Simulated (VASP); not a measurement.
Geometry relaxation, with input and output: Al

Al (2 atoms in the cell), computed with Kohn-Sham DFT of a periodic cell, PBE, VASP PAW PBE potentials, recommended, no spin polarisation (VASP 6.6.1).

The structure was built on a prototype by a generator; it need not be a known phase. It belongs to a series of runs on one base structure; here: random cell by space group and Wyckoff sites (P6/mmm, No. 191).

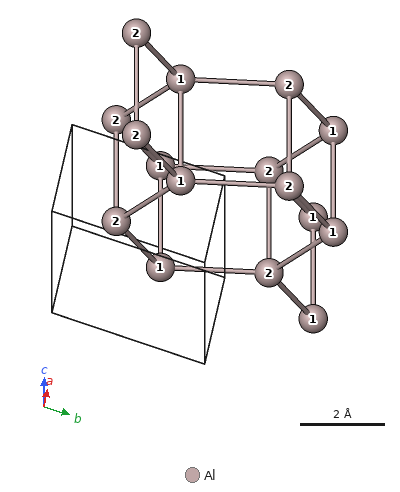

Figure 1. The starting structure (ball-and-stick view of the cell of the calculation, repeated 2 × 2 × 2, seen at an oblique angle; atoms are numbered from 1 in the order of the input). Near neighbours in the crystal (not all of them lie inside the picture): Al has 5 Al at 2.63 to 2.75 Å.

### Results in brief

| quantity | value |
| --- | --- |
| outcome | converged |
| space group (tolerance 0.01 Å) | P6/mmm (191) |
| electrons treated | 6 |
| free energy | −6.5005 eV |
| Fermi energy | 3.968 eV |
| gap on the k-point mesh | none (metallic) |
| pressure | 0.00 GPa |
| final volume | 49.27 Å³ |
| largest force (length of the vector) at the end | under 0.001 eV/Å |
| final cell | a = 4.546 Å, b = 4.546 Å, c = 2.754 Å, α = 90.00°, β = 90.00°, γ = 120.00° |
| hardware | 1 thread of Intel Xeon (Sapphire Rapids), 288 GiB of memory available, shared host |
| wall time | 89 s |
| peak memory | 0.25 GiB |

### INCAR
```
SYSTEM = Al
PREC = Accurate
ENCUT = 600
EDIFF = 1E-7
ISMEAR = 0
SIGMA = 0.1
LREAL = .FALSE.
LASPH = .TRUE.
NELM = 60
ALGO = Fast
ISIF = 3
LWAVE = .FALSE.
LCHARG = .FALSE.
GGA = PE
IBRION = 2
NSW = 100
EDIFFG = -0.01
```

### KPOINTS
```
regular mesh
0
G
  15 15 20
  0 0 0
```

### POSCAR
```
Al
1.0
    4.5491700249      0.0000000000      0.0000000000
   -2.2745850125      3.9396968077      0.0000000000
    0.0000000000      0.0000000000      2.7527316248
Al
2
Direct
    0.3333333333      0.6666666667      0.5000000000
    0.6666666667      0.3333333333      0.5000000000
```

Run as:
```bash
cat potpaw_PBE.64/Al/POTCAR > POTCAR
mpirun -np 1 vasp_std > vasp.out
```

### OSZICAR
```
N       E                     dE             d eps       ncg     rms          rms(c)
DAV:   1     0.328405956653E+01    0.32841E+01   -0.24541E+03  4158   0.724E+02
DAV:   2    -0.641742536169E+01   -0.97015E+01   -0.93440E+01  6013   0.557E+01
DAV:   3    -0.652098627676E+01   -0.10356E+00   -0.10316E+00  5656   0.759E+00
DAV:   4    -0.652188085006E+01   -0.89457E-03   -0.89450E-03  6279   0.668E-01
DAV:   5    -0.652188713933E+01   -0.62893E-05   -0.62895E-05  5845   0.411E-02    0.170E+00
RMM:   6    -0.650873441827E+01    0.13153E-01   -0.32070E-03  4158   0.384E-01    0.105E+00
RMM:   7    -0.649977802507E+01    0.89564E-02   -0.10380E-02  4184   0.757E-01    0.101E-01
RMM:   8    -0.650037107794E+01   -0.59305E-03   -0.96497E-04  4158   0.251E-01    0.428E-02
RMM:   9    -0.650050974323E+01   -0.13867E-03   -0.31887E-04  4158   0.132E-01    0.128E-02
RMM:  10    -0.650051425041E+01   -0.45072E-05   -0.39707E-05  4367   0.496E-02    0.185E-02
RMM:  11    -0.650051476489E+01   -0.51448E-06   -0.65804E-06  4515   0.221E-02    0.289E-02
RMM:  12    -0.650051526440E+01   -0.49951E-06   -0.14584E-06  4179   0.104E-02    0.223E-02
RMM:  13    -0.650051529564E+01   -0.31236E-07   -0.35609E-07  3644   0.512E-03
   1 F= -.65005153E+01 E0= -.64985537E+01  d E =-.650052E+01
       N       E                     dE             d eps       ncg     rms          rms(c)
DAV:   1    -0.650056290392E+01   -0.47640E-04   -0.81204E-04  6034   0.146E-01    0.201E-02
RMM:   2    -0.650055048448E+01    0.12419E-04   -0.10731E-05  4159   0.258E-02    0.124E-02
RMM:   3    -0.650054432984E+01    0.61546E-05   -0.77541E-06  4158   0.171E-02    0.246E-03
RMM:   4    -0.650054454897E+01   -0.21914E-06   -0.92077E-07  4137   0.756E-03    0.197E-03
RMM:   5    -0.650054471025E+01   -0.16127E-06   -0.22321E-07  3532   0.393E-03    0.417E-04
RMM:   6    -0.650054463523E+01    0.75021E-07   -0.73933E-08  2646   0.242E-03
   2 F= -.65005446E+01 E0= -.64985783E+01  d E =-.293396E-04
```

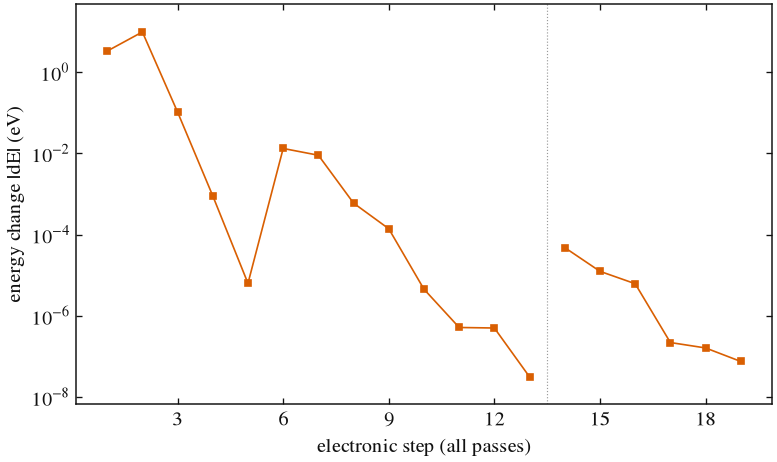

Figure 2. Convergence of the self-consistent field: energy change |dE| against the electronic step. Each stretch between dotted lines is the SCF of one geometry step of a relaxation. The 2 ionic steps take 6 to 13 electronic steps each. The density is held fixed in the first few steps, and dE rises again when its update begins.

### Parts of OUTCAR
```
SYSTEM = Al
   PREC = Accurate
   ENCUT = 600
   EDIFF = 1E-7
   ISMEAR = 0
   LREAL = .FALSE.
   LASPH = .TRUE.
   NELM = 60
   ISIF = 3
   GGA = PE
   IBRION = 2
   NSW = 100
   EDIFFG = -0.01

 ion  position               nearest neighbor table
   1  0.333  0.667  0.500-   2 2.63   2 2.63   2 2.63
   2  0.667  0.333  0.500-   1 2.63   1 2.63   1 2.63

  LATTYP: Found a hexagonal cell.
 ALAT       =     4.5491700249
 C/A-ratio  =     0.6051063402

  Lattice vectors:

 A1 = (   4.5491700249,   0.0000000000,   0.0000000000)
 A2 = (  -2.2745850125,   3.9396968077,   0.0000000000)
 A3 = (   0.0000000000,   0.0000000000,   2.7527316248)

Analysis of symmetry for initial positions (statically):
=====================================================================
 Subroutine PRICEL returns:
 Original cell was already a primitive cell.

 Routine SETGRP: Setting up the symmetry group for a
 hexagonal supercell.

 Subroutine GETGRP returns: Found 24 space group operations
 (whereof 24 operations were pure point group operations)
 out of a pool of 24 trial point group operations.

The static configuration has the point symmetry D_6h.

Analysis of symmetry for dynamics (positions and initial velocities):
=====================================================================
 Subroutine PRICEL returns:
 Original cell was already a primitive cell.

 Routine SETGRP: Setting up the symmetry group for a
 hexagonal supercell.

 Subroutine GETGRP returns: Found 24 space group operations
 (whereof 24 operations were pure point group operations)
 out of a pool of 24 trial point group operations.

The dynamic configuration has the point symmetry D_6h.

 Subroutine INISYM returns: Found 24 space group operations
 (whereof 24 operations are pure point group operations),
 and found     1 'primitive' translations

----------------------------------------------------------------------------------------

                                     Primitive cell

  volume of cell :      49.3354

  direct lattice vectors                    reciprocal lattice vectors
     4.549170025  0.000000000  0.000000000     0.219820318  0.126913320  0.000000000
    -2.274585012  3.939696808  0.000000000     0.000000000  0.253826639  0.000000000
     0.000000000  0.000000000  2.752731625     0.000000000  0.000000000  0.363275515

  length of vectors
     4.549170025  4.549170025  2.752731625     0.253826639  0.253826639  0.363275515

  position of ions in fractional coordinates (direct lattice)
     0.333333333  0.666666667  0.500000000
     0.666666667  0.333333333  0.500000000

  ion indices of the primitive-cell ions
   primitive index   ion index
                 1           1
                 2           2

----------------------------------------------------------------------------------------

 KPOINTS: regular mesh

Automatic generation of k-mesh.
 Grid dimensions read from file:
 generate k-points for:   15   15   20

 Generating k-lattice:

  Cartesian coordinates                     Fractional coordinates (reciprocal lattice)
     0.014654688  0.008460888  0.000000000     0.066666667  0.000000000  0.000000000
     0.000000000  0.016921776  0.000000000     0.000000000  0.066666667  0.000000000
     0.000000000  0.000000000  0.018163776     0.000000000  0.000000000  0.050000000

  Length of vectors
     0.016921776  0.016921776  0.018163776

  Shift w.r.t. Gamma in fractional coordinates (k-lattice)
     0.000000000  0.000000000  0.000000000

 Subroutine IBZKPT returns following result:
 ===========================================

 Found    297 irreducible k-points:

 Following reciprocal coordinates:
            Coordinates               Weight
  0.000000  0.000000  0.000000      1.000000
  0.066667  0.000000  0.000000      6.000000
  0.133333 -0.000000  0.000000      6.000000
  0.200000 -0.000000  0.000000      6.000000
  0.266667 -0.000000  0.000000      6.000000
  0.333333 -0.000000  0.000000      6.000000
  0.400000 -0.000000  0.000000      6.000000
  0.466667  0.000000  0.000000      6.000000
  0.066667  0.066667  0.000000      6.000000
  0.133333  0.066667  0.000000     12.000000
  0.200000  0.066667  0.000000     12.000000
  0.266667  0.066667  0.000000     12.000000
  0.333333  0.066667  0.000000     12.000000
  0.400000  0.066667  0.000000     12.000000
  0.466667  0.066667  0.000000      6.000000
  0.133333  0.133333  0.000000      6.000000
  0.200000  0.133333  0.000000     12.000000
  0.266667  0.133333  0.000000     12.000000
  0.333333  0.133333  0.000000     12.000000
  0.400000  0.133333  0.000000     12.000000
  0.200000  0.200000  0.000000      6.000000
  0.266667  0.200000  0.000000     12.000000
  0.333333  0.200000  0.000000     12.000000
  0.400000  0.200000  0.000000      6.000000
 [... further k-points ...]
   k-points           NKPTS =    297   k-points in BZ     NKDIM =    297   number of bands    NBANDS=      7
   number of dos      NEDOS =    301   number of ions     NIONS =      2
   total plane-waves  NPLWV =  31104
   dimension x,y,z NGX =    36 NGY =   36 NGZ =   24
   dimension x,y,z NGXF=    72 NGYF=   72 NGZF=   48
   ions per type =               2
   NGX,Y,Z   is equivalent  to a cutoff of  13.16, 13.16, 14.49 a.u.
   NGXF,Y,Z  is equivalent  to a cutoff of  26.31, 26.31, 28.99 a.u.
 SYSTEM =  Al
   PREC   = accura    normal or accurate (medium, high low for compatibility)
   ISTART =      0    job   : 0-new  1-cont  2-samecut
   ICHARG =      2    charge: 1-file 2-atom 10-const
   ISPIN  =      1    spin polarized calculation?
   LNONCOLLINEAR =      F non collinear calculations
   LSORBIT =      F    spin-orbit coupling
   LASPH  =      T    aspherical Exc in radial PAW
   ENCUT  =  600.0 eV  44.10 Ry    6.64 a.u.   9.09  9.09  5.50*2*pi/ulx,y,z
   NELM   =     60;   NELMIN=  2; NELMDL= -5     # of ELM steps
   EDIFF  = 0.1E-06   stopping-criterion for ELM
   LREAL  =      F    real-space projection
   EDIFFG = -.1E-01   stopping-criterion for IOM
   NSW    =    100    number of steps for IOM
   IBRION =      2    ionic relax: 0-MD 1-quasi-New 2-CG
   NFREE  =      1    steps in history (QN), initial steepest desc. (CG)
   ISIF   =      3    stress and relaxation
   ISYM   =      2    0-nonsym 1-usesym 2-fastsym
   POTIM  = 0.5000    time-step for ionic-motion
   TEBEG  =    0.0;   TEEND  =   0.0 temperature during run
   PSTRESS=    0.0 pullay stress
   NELECT =       6.0000    total number of electrons
   NUPDOWN=      -1.0000    fix difference up-down
   EMIN   =  10.00;   EMAX   =-10.00  energy-range for DOS
   EFERMI =   0.00;   METHOD = LEGACY
   ISMEAR =     0;   SIGMA  =   0.10  broadening in eV -4-tet -1-fermi 0-gaus
   EFERMI_NEDOS =   21; number of points for ismear=-14 and -15
   IALGO  =     68    algorithm
   IMIX   =      4    mixing-type and parameters
     AMIX     =   0.40;   BMIX     =  1.00
     AMIX_MAG =   1.60;   BMIX_MAG =  1.00
  volume/ion in A,a.u.               =      24.67       166.47
  Fermi-wavevector in a.u.,A,eV,Ry     =   0.811096  1.532749  8.950958  0.657877
  Thomas-Fermi vector in A             =   1.920393
   LORBIT       =      0    0 simple, 1 ext, 2 COOP (PROOUT), +10 PAW based schemes
   GGA     = PE    functional components
   LHFCALC =     F    Hartree Fock is set to
   AEXX    =    0.0000 exact exchange contribution
   IVDW    =     0    specifies the selected vdW correction
   LEPSILON=     F    determine dielectric tensor
   LRPA    =     F    only Hartree local field effects (RPA)
 conjugate gradient relaxation of ions
 non-spin polarized calculation
 RMM-DIIS sequential band-by-band and
 Gauss-broadening in eV      SIGMA  =   0.10
  energy-cutoff  :      600.00
  volume of cell :       49.34
 maximum number of plane-waves:      1668
   NGX = 19   NGY = 19   NGZ = 11

--------------------------------------- Ionic step        1  -------------------------------------------

 number of electron       6.0000000 magnetization

 Free energy of the ion-electron system (eV)
  ---------------------------------------------------
  ext. energy  EPLUGINS =         0.00000000
  ---------------------------------------------------
  free energy    TOTEN  =        -6.50051530 eV

  energy without entropy =       -6.49659206  energy(sigma->0) =       -6.49855368

------------------------ aborting loop because EDIFF is reached ----------------------------------------

  FORCE on cell =-STRESS in cart. coord.  units (eV):
  Direction    XX          YY          ZZ          XY          YZ          ZX
  --------------------------------------------------------------------------------------
  -------------------------------------------------------------------------------------
  Total       -0.0329769     -0.0329769      0.0137138      0.0000000     -0.0000000      0.0000000
  in kB       -1.0709302     -1.0709302      0.4453584      0.0000000     -0.0000000      0.0000000
  external PRESSURE =      -0.5655006 kB  Pullay stress =       0.0000000 kB

 VOLUME and BASIS-vectors are now :
 -----------------------------------------------------------------------------
  energy-cutoff  :      600.00
  volume of cell :       49.34
      direct lattice vectors                 reciprocal lattice vectors
     4.549170025  0.000000000  0.000000000     0.219820318  0.126913320  0.000000000
    -2.274585012  3.939696808  0.000000000     0.000000000  0.253826639  0.000000000
     0.000000000  0.000000000  2.752731625     0.000000000  0.000000000  0.363275515

 POSITION                                       TOTAL-FORCE (eV/Angst)
 -----------------------------------------------------------------------------------
     -0.00000      2.62646      1.37637         0.000000     -0.000000      0.000000
      2.27459      1.31323      1.37637        -0.000000      0.000000     -0.000000
 -----------------------------------------------------------------------------------
    total drift:                               -0.000000      0.000000     -0.000000

  FREE ENERGIE OF THE ION-ELECTRON SYSTEM (eV)
  ---------------------------------------------------
  free  energy   TOTEN  =        -6.5005152956 eV

  energy  without entropy=       -6.4965920646  energy(sigma->0) =       -6.49855368

--------------------------------------- Ionic step        2  -------------------------------------------

 number of electron       6.0000000 magnetization

 Free energy of the ion-electron system (eV)
  ---------------------------------------------------
  ext. energy  EPLUGINS =         0.00000000
  ---------------------------------------------------
  free energy    TOTEN  =        -6.50054464 eV

  energy without entropy =       -6.49661191  energy(sigma->0) =       -6.49857827

 E-fermi :   3.9677     XC(G=0):  -8.4743     alpha+bet : -9.9632

 val. band max:        3.9583866095   @ k =   0.0667   0.0000   0.3000
 cond. band min:       3.9736708485   @ k =   0.3333  -0.0000   0.3500
 fundamental gap:      0.0152842389
 Fermi energy:         3.9676572028

 k-point     1 :       0.0000    0.0000    0.0000
  band No.  band energies     occupation
      1      -4.8284      2.00000
      2       3.0984      2.00000
      3       3.0984      2.00000
      4       3.4079      2.00000
      5       6.1765      0.00000
      6       6.1765      0.00000
      7       9.4365      0.00000

 k-point     2 :       0.0667    0.0000    0.0000
  band No.  band energies     occupation
      1      -4.7908      2.00000
      2       2.3791      2.00000
      3       3.0234      2.00000
      4       4.0694      0.15005
      5       6.1345      0.00000
      6       6.3296      0.00000
      7       9.6775      0.00000

 k-point     3 :       0.1333   -0.0000    0.0000
  band No.  band energies     occupation
      1      -4.6786      2.00000
      2       1.5297      2.00000
      3       2.8377      2.00000
      4       4.6128      0.00000
      5       6.2257      0.00000
      6       6.7496      0.00000
      7      10.3120      0.00000

 k-point     4 :       0.2000   -0.0000    0.0000
  band No.  band energies     occupation
      1      -4.4936      2.00000
      2       0.7053      2.00000
      3       2.6122      2.00000
      4       4.6821      0.00000
      5       6.7843      0.00000
      6       7.3653      0.00000
      7      11.1894      0.00000

 k-point     5 :       0.2667   -0.0000    0.0000
  band No.  band energies     occupation
      1      -4.2403      2.00000
      2      -0.0728      2.00000
      3       2.3976      2.00000
      4       4.5094      0.00000
      5       7.6409      0.00000
      6       8.1252      0.00000
      7      12.1641      0.00000

 [... the levels of 18 k-points are left out ...]

 k-point    24 :       0.4000    0.2000    0.0000
  band No.  band energies     occupation
      1      -2.9739      2.00000
      2      -2.0350      2.00000
      3       0.9685      2.00000
      4       6.0224      0.00000
      5       9.1461      0.00000
      6       9.4493      0.00000
      7      13.2721      0.00000

 [... further k-points ...]

------------------------ aborting loop because EDIFF is reached ----------------------------------------

  FORCE on cell =-STRESS in cart. coord.  units (eV):
  Direction    XX          YY          ZZ          XY          YZ          ZX
  --------------------------------------------------------------------------------------
  -------------------------------------------------------------------------------------
  Total       -0.0005741     -0.0005741     -0.0004676      0.0000000      0.0000000     -0.0000000
  in kB       -0.0186690     -0.0186690     -0.0152035      0.0000000      0.0000000     -0.0000000
  external PRESSURE =      -0.0175138 kB  Pullay stress =       0.0000000 kB

 VOLUME and BASIS-vectors are now :
 -----------------------------------------------------------------------------
  energy-cutoff  :      600.00
  volume of cell :       49.27
      direct lattice vectors                 reciprocal lattice vectors
     4.545551407  0.000000000  0.000000000     0.219995312  0.127014353 -0.000000000
    -2.272775703  3.936562992  0.000000000    -0.000000000  0.254028705  0.000000000
     0.000000000 -0.000000000  2.753642215    -0.000000000 -0.000000000  0.363155385

 POSITION                                       TOTAL-FORCE (eV/Angst)
 -----------------------------------------------------------------------------------
     -0.00000      2.62438      1.37682        -0.000000     -0.000000      0.000000
      2.27278      1.31219      1.37682         0.000000      0.000000     -0.000000
 -----------------------------------------------------------------------------------
    total drift:                               -0.000000      0.000000     -0.000000

  FREE ENERGIE OF THE ION-ELECTRON SYSTEM (eV)
  ---------------------------------------------------
  free  energy   TOTEN  =        -6.5005446352 eV

  energy  without entropy=       -6.4966119120  energy(sigma->0) =       -6.49857827

 reached required accuracy - stopping structural energy minimisation
```

### CONTCAR
```
Al
   1.00000000000000
     4.5455514066167364    0.0000000000000459    0.0000000000000000
    -2.2727757033582878    3.9365629923400665    0.0000000000000000
     0.0000000000000000   -0.0000000000000000    2.7536422149411175
  Al
     2
Direct
     0.3333333332999970    0.6666666667000030    0.5000000000000000
     0.6666666667000030    0.3333333332999970    0.5000000000000000

  0.00000000E+00  0.00000000E+00  0.00000000E+00
  0.00000000E+00  0.00000000E+00  0.00000000E+00
```

### Trajectory as extended XYZ (Å, eV, eV/Å), 2 frames, from step=0 to step=1
```
2
Lattice="4.5492 0.0000 0.0000 -2.2746 3.9397 0.0000 0.0000 0.0000 2.7527" Properties=species:S:1:pos:R:3:forces:R:3 step=0 energy=-6.50052
Al    0.0000    2.6265    1.3764    0.0000   0.0000   0.0000
Al    2.2746    1.3132    1.3764    0.0000   0.0000   0.0000
2
Lattice="4.5456 0.0000 0.0000 -2.2728 3.9366 0.0000 0.0000 -0.0000 2.7536" Properties=species:S:1:pos:R:3:forces:R:3 step=1 energy=-6.50054
Al    0.0000    2.6244    1.3768    0.0000   0.0000   0.0000
Al    2.2728    1.3122    1.3768    0.0000   0.0000   0.0000
```
